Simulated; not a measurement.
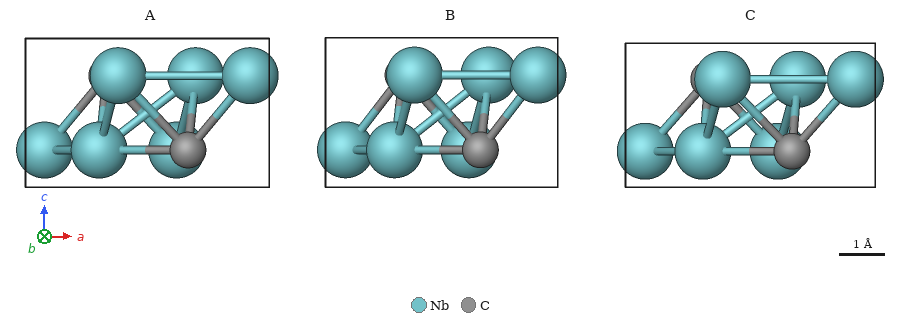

3 geometries from one relaxation of crystalline Nb3C (a generated structure, set up in P6_3/m) (coarse preliminary run), in shuffled order. The picture is a ball-and-stick view of the cell of the calculation, seen along the b axis.

The calculation used DFT PBE, scalar-relativistic, plane waves, PAW. Settings: plane-wave cutoff 420 eV; k-point mesh 3 × 3 × 6; occupations gaussian; smearing width 0.1 eV; no spin polarisation; cell and atoms relaxed; force threshold 0.04 eV/Å; at most 70 steps.

> Put them in the order of the run, from the start to the converged end.

B, A, C. They are steps 0, 1, 7, at +1.410 eV per cell of the calculation, +0.235 eV per cell of the calculation relative to the last. The energy falls by 1.410 eV per cell of the calculation in 5 accepted moves (7 points after the start). The largest force component goes from 0.88 to 0.0045 eV/Å. The pressure goes from 22.55 to 0.18 GPa. The line search rejected the trial step at point 5 of the run, counted from 0. At 1 point the geometry stayed and the basis and grid were re-selected for the new cell (energy shift of 18.7 meV per cell of the calculation at most each time). The largest moves relative to the cell, 0.074 Å, are those of Nb atoms. C stays in place. The drawn cell changes as follows: a = b 6.098 → 6.551 Å (+7.4 %), c 3.398 → 3.272 Å (−3.7 %); the volume changes by +11.1 %. Near-neighbour distances that change, for instance: Nb–Nb 2.825 → 3.026 Å, Nb–Nb 2.719 → 2.850 Å, Nb–Nb 3.398 → 3.272 Å, C–Nb 2.419 → 2.538 Å. The space group stays P6_3/m (No. 176).

Time and hardware: a run of the PBE cell relaxation behind this (8 atoms in its input) took 40 s (wall time) on one thread of Arm Neoverse V1, with a peak memory of 0.39 GiB. The command was `dft run input.yaml --threads 1 --pin off --max-ram 2560MiB --backend cpu --events-out ev --progress --plain --runs-dir out`. The host was shared, and the program was a development build.
